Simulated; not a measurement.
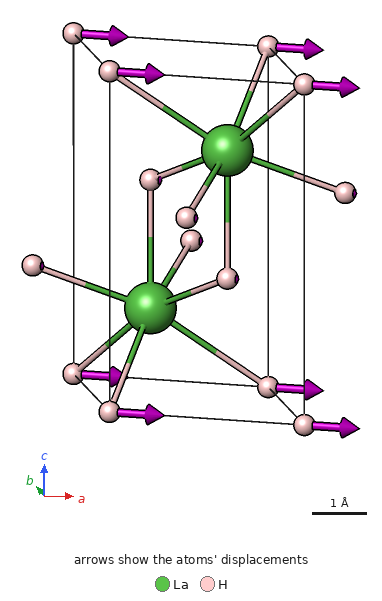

Normal modes of solid La$_{2}$H$_{3}$ (a generated structure), at the zone centre. The optical levels lie at 51 (×2), 132, 599, 610 (×2), 842, 846, 906 (×2), 920 (×2) cm⁻¹. One mode is drawn. The purple arrows give the relative displacements of the atoms. The picture is a ball-and-stick view of the cell of the calculation, seen slightly off an axis.

Level of theory: DFT PBE, scalar-relativistic, plane waves, PAW. Settings: plane-wave cutoff 420 eV; k-point mesh 12 × 12 × 6; occupations fermi dirac; smearing width 0.15 eV; no spin polarisation.

The frequencies depend somewhat on the k-mesh and the smearing.

### To which level does it belong?

The level at 610 cm⁻¹. This is the E_u mode (doubly degenerate; one member of the set is drawn), optical level 4 of 8, counted from below, infrared-active by symmetry. The La atoms hardly move. In this calculation the crystal has no gap, so free carriers would screen its infrared response.

Run time: the PBE phonon run behind this took 12 min of wall time on one thread of Arm Neoverse V1, with a peak memory of 1.5 GiB. Launch command: `dft run input.yaml --threads 1 --pin off --max-ram 3072MiB --backend cpu --events-out ev --progress --plain --runs-dir out`. The host was shared, and the program was a development build.
